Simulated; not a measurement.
System: SiO₂, space group I4_1/amd (No. 141) (cell built by us, not taken from a database).

The given structure:
```xyz
6
Lattice="-1.7636 1.7636 4.2594 1.7636 -1.7636 4.2594 1.7636 1.7636 -4.2594" Properties=species:S:1:pos:R:3 pbc="T T T"
Si    0.0000    0.0000    0.0000
Si    0.0000    1.7636    2.1297
O     0.0000    0.0000    6.7482
O     0.0000    1.7636    3.9003
O     0.0000    1.7636    0.3591
O     0.0000    0.0000    1.7706
```

Method: elastic stress-strain coefficients at zero temperature from small strains of the given cell, Voigt order xx yy zz yz xz xy, Cartesian axes of the cell vectors; plane waves with PAW datasets, Γ-centred k mesh. Level: PBE, no spin polarisation.

```csv
setting,value
wave cutoff,420 eV
k mesh,10×10×10
occupations,fixed
ions,relaxed
strain amplitude,0.002
```

Predict the linear compressibility under hydrostatic pressure as a function of direction in the xy, xz and yz planes.

The linear compressibility is 1.34, 1.34 and 1.82 1/TPa along x, y and z. Over all directions E runs from 278 to 404 GPa, a ratio of 1.45. E is 390 GPa along x, 390 GPa along y and 278 GPa along z, and 380 GPa along the body diagonal x + y + z. The Hill averages are K = 223 GPa and G = 150 GPa, Poisson's ratio 0.23; K/G = 1.48.

Stiffness matrix C (GPa), Voigt order:
|  | xx | yy | zz | yz | xz | xy |
| --- | --- | --- | --- | --- | --- | --- |
| xx | 451.2 | 107.0 | 137.8 | 0.0 | 0.0 | 0.0 |
| yy | 107.0 | 451.2 | 137.8 | 0.0 | 0.0 | 0.0 |
| zz | 137.8 | 137.8 | 346.4 | 0.0 | 0.0 | 0.0 |
| yz | 0.0 | 0.0 | 0.0 | 164.1 | 0.0 | 0.0 |
| xz | 0.0 | 0.0 | 0.0 | 0.0 | 164.1 | 0.0 |
| xy | 0.0 | 0.0 | 0.0 | 0.0 | 0.0 | 143.3 |

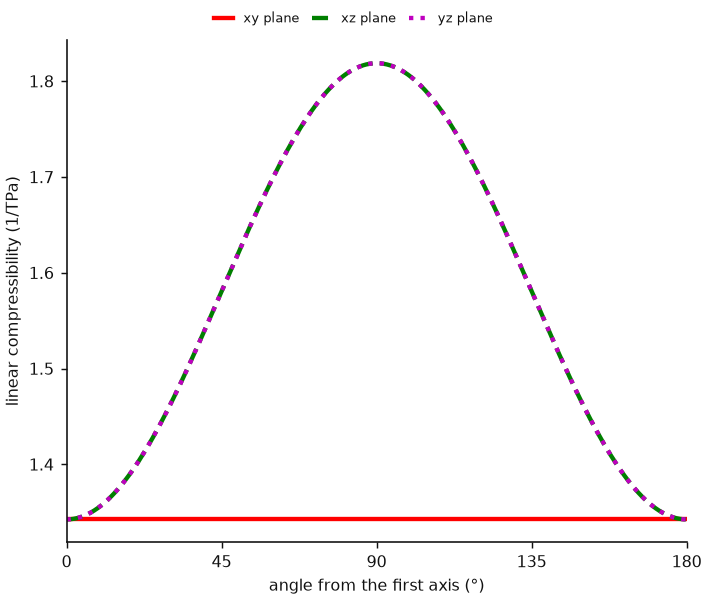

Cost: the PBE elastic-constant run behind this (6 atoms in its input) took 7.6 min (wall time) on one thread of Intel Xeon Platinum 8259CL (Skylake/Cascade Lake), with a peak memory of 0.64 GiB. Launch command: `dft run input.yaml --threads 1 --pin off --max-ram 2560MiB --backend cpu --events-out ev --progress --plain --runs-dir out`. The host was shared with other jobs. The program was a development build.
